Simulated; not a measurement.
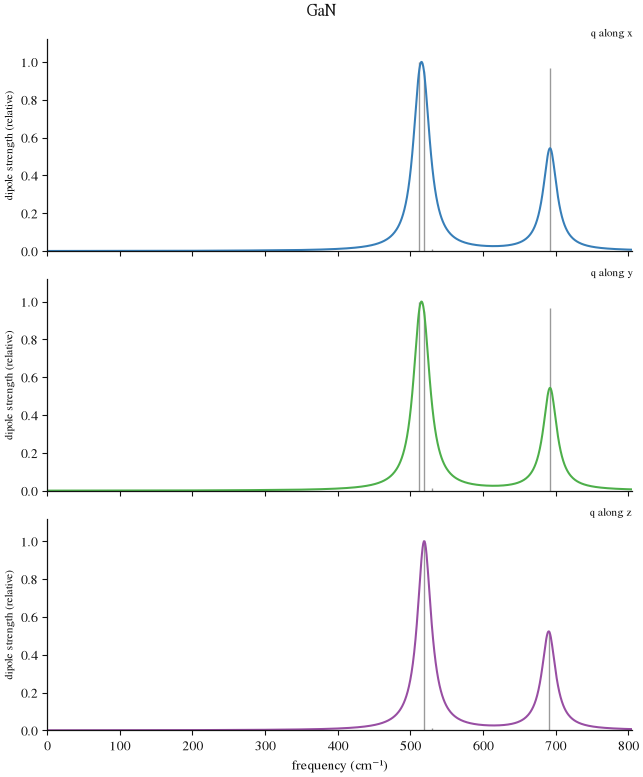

Plotted: polar optical modes, transverse and longitudinal, for each direction of approach to the zone centre for GaN, space group P6_3mc (No. 186) (cell built by us, not taken from a database). Lines are broadened by Lorentzians of 23 cm⁻¹ full width; each panel is scaled to its strongest line.

Structure:
```
CELL_PARAMETERS angstrom
3.21684 0.00000 0.00000
-1.60842 2.78587 0.00000
0.00000 0.00000 15.74751
ATOMIC_POSITIONS crystal
Ga 0.00000 0.00000 0.18753
Ga 0.00000 0.00000 0.68753
Ga 0.33333 0.66667 0.52071
Ga 0.66667 0.33333 0.02071
Ga 0.33333 0.66667 0.85398
Ga 0.66667 0.33333 0.35398
N 0.00000 0.00000 0.31265
N 0.00000 0.00000 0.81265
N 0.33333 0.66667 0.97921
N 0.66667 0.33333 0.47921
N 0.33333 0.66667 0.64592
N 0.66667 0.33333 0.14592
```

How it was computed, with an electronic-structure code: optical phonons of an insulator on the approach to the zone centre along x, y and z with the field of polar modes, imaginary frequencies are negative; plane waves with PAW datasets. Level: PBE, no spin polarisation.

wave cutoff 420 eV; k mesh 12×12×2; occupations fixed; pressure 0 GPa.

Q: Where do the polar lines stronger than 2 % of the strongest lie for each direction?

A: Along x the polar lines lie at 511.8, 518.9, 692.1 cm⁻¹; along y the polar lines lie at 511.8, 518.9, 692.1 cm⁻¹; along z the polar lines lie at 518.9, 690.3 cm⁻¹.

Caveats: response not fully shown to be converged on the k mesh.

Cost: the PBE phonon run behind this took 9.9 min of wall time on 4 threads of Arm Neoverse V2, with a peak memory of 3.5 GiB. Launch command: `dft run input.yaml --threads 4 --pin off --max-ram 8192MiB --backend cpu --events-out ev --progress --plain --runs-dir out`. The host was shared, and the program was a development build.
